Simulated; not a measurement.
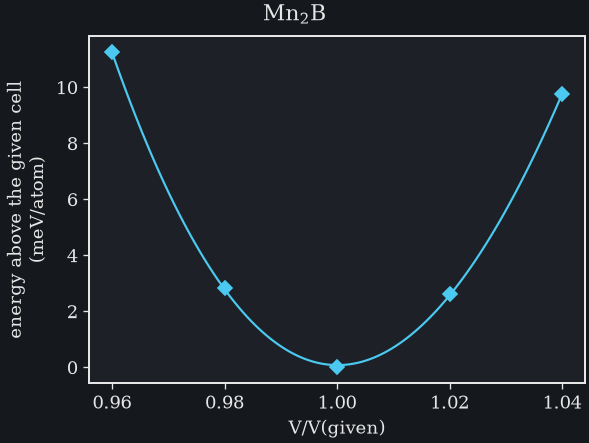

The figure shows the energy above the given cell against V/V(given) for Mn₂B, space group Fm-3m (No. 225) (cell built by us, not taken from a database).

Structure:
```
Mn B
1.0
     0.00000    2.46297    2.46297
     2.46297    0.00000    2.46297
     2.46297    2.46297    0.00000
Mn B
2 1
Direct
  0.25000 0.25000 0.25000
  0.75000 0.75000 0.75000
  0.00000 0.00000 0.00000
```

Calculation: plane-wave density functional theory, PAW datasets, Gaussian smearing 0.05 eV: equation of state, the given cell scaled in volume with shape and atoms relaxed at each volume (as far as symmetry leaves them free); third-order Birch-Murnaghan fit. Level: PBEsol, collinear spin. The state reached is ferromagnetic.

```
    setting     value
    PAW set    soft_2
wave cutoff    420 eV
     k mesh  12×12×12
```

V(given) is 9.96 Å³/atom.

From this curve and the settings, what does the calculation give for the pressure and largest site moment at the same points?

The pressure falls from 9.3 GPa at V/V(given) 0.96 to −7.5 GPa at 1.04, and changes sign near 1.00. The largest site moment rises from 1.573 μB at V/V(given) 0.96 to 1.829 μB at 1.04.

```json
{"V/V(given)": "0.96", "pressure (GPa)": "9.3", "largest site moment (μB)": "1.573"}
{"V/V(given)": "0.98", "pressure (GPa)": "4.5", "largest site moment (μB)": "1.643"}
{"V/V(given)": "1.00", "pressure (GPa)": "0.0", "largest site moment (μB)": "1.700"}
{"V/V(given)": "1.02", "pressure (GPa)": "-3.9", "largest site moment (μB)": "1.765"}
{"V/V(given)": "1.04", "pressure (GPa)": "-7.5", "largest site moment (μB)": "1.829"}
```

Caveats: not tested for a lower state.

Run times: 5 of the runs behind this (inputs of 3 atoms) took 5.1 to 9.5 s of wall time each (median 5.2 s), on 4 threads (processor not recorded). Launch command: `dft run input.yaml --threads 4 --pin off --max-ram 4096MiB --backend cpu --events-out ev --progress --plain --runs-dir out`. The program was a development build.
